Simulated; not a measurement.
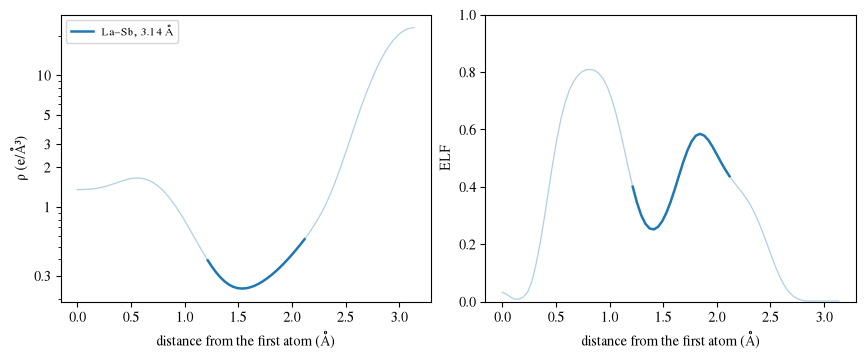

The picture shows: LaSb. Valence charge density (pseudo) and electron localisation function along straight lines between neighbouring atoms. Thin, pale parts lie inside the atomic spheres.

Space group P6₃/mmc; started from the h-MgO (five-fold) prototype, which need not be the ambient phase.

Method: DFT, LDA, plane waves, PAW.

Core electrons are frozen (PAW), and the valence fields are smoothed inside the atomic spheres.

```
La Sb
1.0
     5.43461    0.00000    0.00000
    -2.71730    4.70651    0.00000
     0.00000    0.00000    6.35019
La Sb
2 2
Direct
  0.33333 0.66667 0.25000
  0.66667 0.33333 0.75000
  0.66667 0.33333 0.25000
  0.33333 0.66667 0.75000
```

Q: What can be read from the curves?

A: La–Sb (3.14 Å): the density is about 0.24 e/Å³ at the midpoint; the ELF peaks at about 0.60 in the valence shell of Sb, 1.3 Å from its nucleus, and drops to about 0.25 between the two atoms: no localised pair shows between them.

Run time: the LDA relaxation behind this (4 atoms in its input) took 35 s (wall time) on 2 threads (processor not recorded). Launch command: `dft run input.yaml --threads 2 --pin off --max-ram 2211MiB --backend cpu --events-out ev --progress --plain --runs-dir out`. The program was a development build.
